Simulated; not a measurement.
## Electronic structure of LuSeF in real space

```xyz
18
Lattice="4.1084 0.0000 0.0000 -2.0542 3.5580 0.0000 0.0000 0.0000 25.4583" Properties=species:S:1:pos:R:3 pbc="T T T"
Se    0.0000    0.0000    9.9568
Se    0.0000    2.3720    1.4707
Se    2.0542    1.1860   18.4428
Se    0.0000    0.0000   15.5016
Se    0.0000    2.3720    7.0156
Se    2.0542    1.1860   23.9876
Lu    0.0000    0.0000   12.7292
Lu    0.0000    2.3720    4.2431
Lu    2.0542    1.1860   21.2152
F     0.0000    0.0000    4.2592
F     2.0542    1.1860   12.7452
F     0.0000    2.3720   21.2315
F     0.0000    0.0000   21.1991
F     2.0542    1.1860    4.2268
F     0.0000    2.3720   12.7131
Lu    0.0000    0.0000    0.0000
Lu    2.0542    1.1860    8.4860
Lu    0.0000    2.3720   16.9723
```

Space group R-3m; built by placing these elements on a known structure type; computed pressure about −2 GPa in this cell.

All numbers below come from DFT, PAW plane waves, r2SCAN.

Core electrons are frozen (PAW), and the valence fields are smoothed inside the atomic spheres.

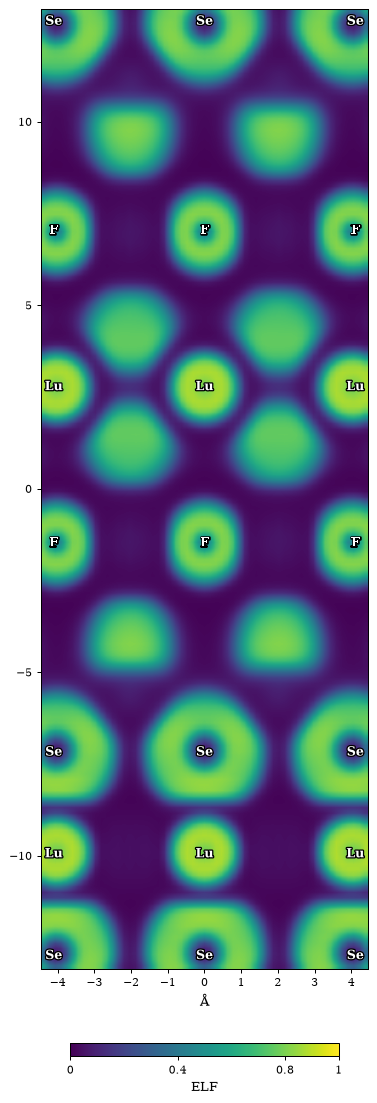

Figure 1. ELF on the (100) plane of the conventional cell.

Question: Read the bonding off the picture.

Answer: The plane passes through Se, Lu and F nuclei. Lu–Se (2.77 Å): the ELF is about 0.40 at the midpoint. The features right at Lu lie inside the PAW spheres, where the map follows smoothed inner orbitals and isn't to be read closely.

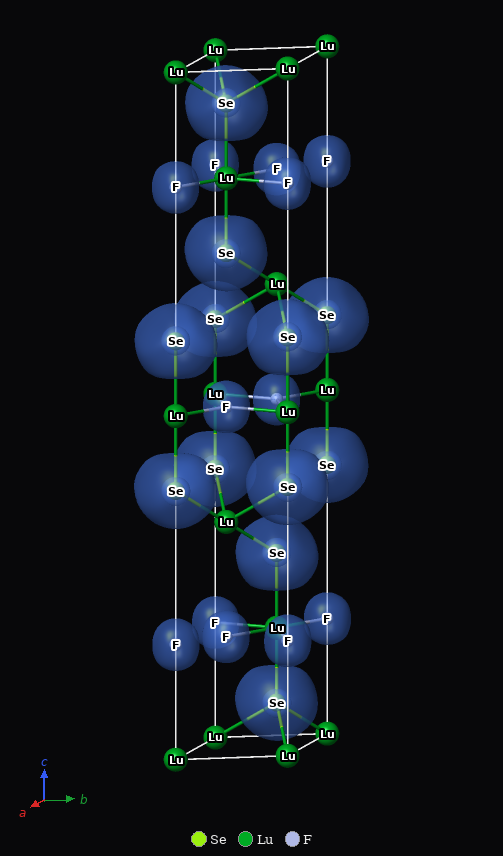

Figure 2. Isosurface of the electron localisation function at 0.6 (blue), seen slightly off an axis. Core shells are left out. Sticks mark near contacts.

Question: Identify the bonds, lone pairs and shells in this picture.

Answer: The ELF exceeds this value in six regions wrapped around F (the valence shell of each) and six regions wrapped around Se (the valence shell of each), counted in one cell of 18 atoms. Any copies at cell faces, edges or corners count once.


Lu–F (2.37 Å): the ELF peaks at about 0.80 in the valence shell of F, 0.7 Å from its nucleus, and drops to about 0.05 between the two atoms: no localised pair shows between them.

Question: Metal or insulator at this level of theory?

Answer: It is gapped, with a Kohn–Sham gap of 2.6 eV at the computed k-points (the band edges may lie off the mesh, which would make the gap smaller).

Question: What Bader charges does the calculation give?

Answer: Electrons move from Lu towards Se and F. Bader charges: Se −1.29, Lu +1.95 to +2.28 and F −0.82 e.

Time and hardware: the run behind this (6 atoms in its input) needed 80 s on one thread (processor not recorded). The program was a development build.
